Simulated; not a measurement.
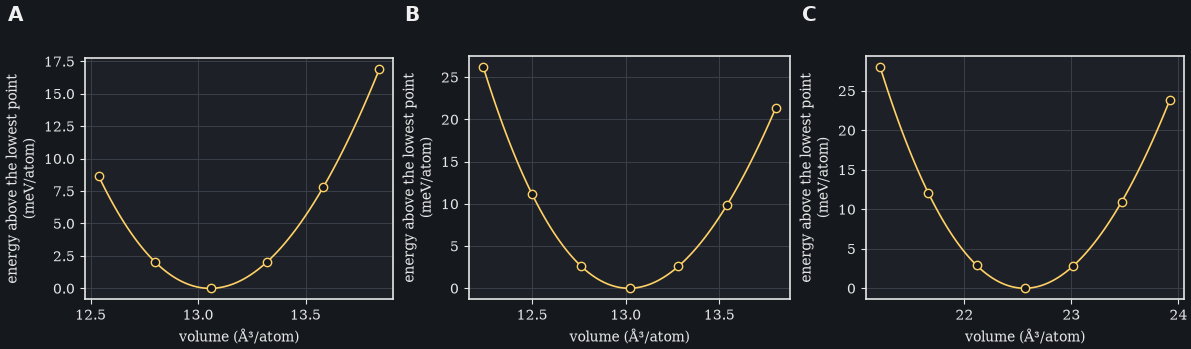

Each panel shows the energy above the lowest point against volume for one of these solids: As₂O₃, Pn-3m (No. 224); Hf, Fm-3m (No. 225); TeO₂, Fm-3m (No. 225).

How it was computed, with a development build: equation of state of a cubic crystal from periodic Kohn-Sham density functional theory without spin, third-order Birch-Murnaghan fit to the free energies; pressure corrected for the finite basis. Level: PBE.

**Match the panels to the solids.**

A is As₂O₃ (energy above the lowest point from 0.0 meV/atom to 16.9 meV/atom, V0 13.06 Å³/atom, B0 126 GPa); B is TeO₂ (energy above the lowest point from 0.0 meV/atom to 26.2 meV/atom, V0 13.02 Å³/atom, B0 161 GPa); C is Hf (energy above the lowest point from 0.0 meV/atom to 28.0 meV/atom, V0 22.56 Å³/atom, B0 102 GPa).

For As₂O₃, limits of the calculation: cubic model structure, not the ambient form; modest k-mesh, values are not fully converged in k.

For Hf, limits of the calculation: cubic model structure, not the ambient form.

For TeO₂, limits of the calculation: cubic model structure, not the ambient form.
